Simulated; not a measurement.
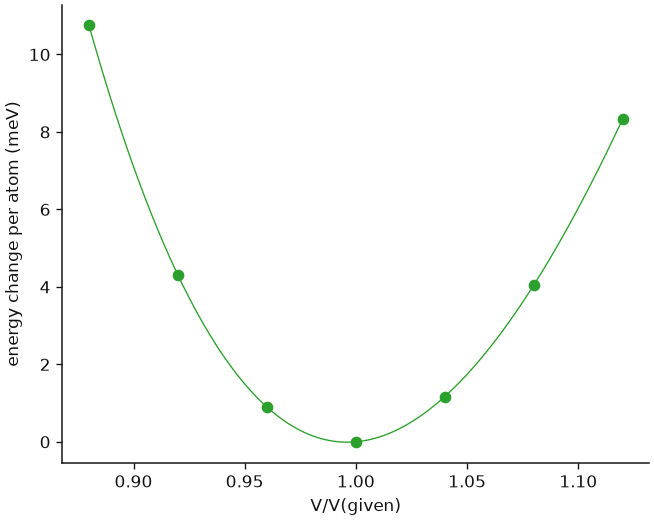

The plot gives the computed energy change per atom against V/V(given).

Calculation: plane-wave DFT, scalar-relativistic PAW made under PBE with cores redone for the functional, no dispersion; the given relaxed cell is scaled uniformly, energy at zero smearing counts from the unscaled cell, pressure at the given Fermi-Dirac smearing is positive in compression. Level: RPBE, no spin polarisation.

For which of these solids was it computed?
A. Sc, I4_1/amd (No. 141), 25.9 Å³/atom
B. K, Pm-3m (No. 221), 86.5 Å³/atom
C. Ir, P6/mmm (No. 191), 15.2 Å³/atom

B, K: energy change per atom from 0.00 meV to 10.75 meV, V0 86.14 Å³/atom, B0 2.42 GPa. The others give: Sc, energy change per atom from 0.00 meV to 55.29 meV, V0 25.78 Å³/atom, B0 42.3 GPa; Ir, energy change per atom from 0 meV to 265 meV, V0 15.14 Å³/atom, B0 307 GPa.

For Sc, limits of the calculation: bonds stretch with the cell, so the curve is stiffer than the relaxed crystal.

Cost: 21 timed runs behind this (RPBE equation of state) took 0.77 to 6.8 s of wall time each (median 5.8 s), on 2 threads of Arm Neoverse V1 (where recorded). Some hosts were shared, so the times are rough. The program was a development build.
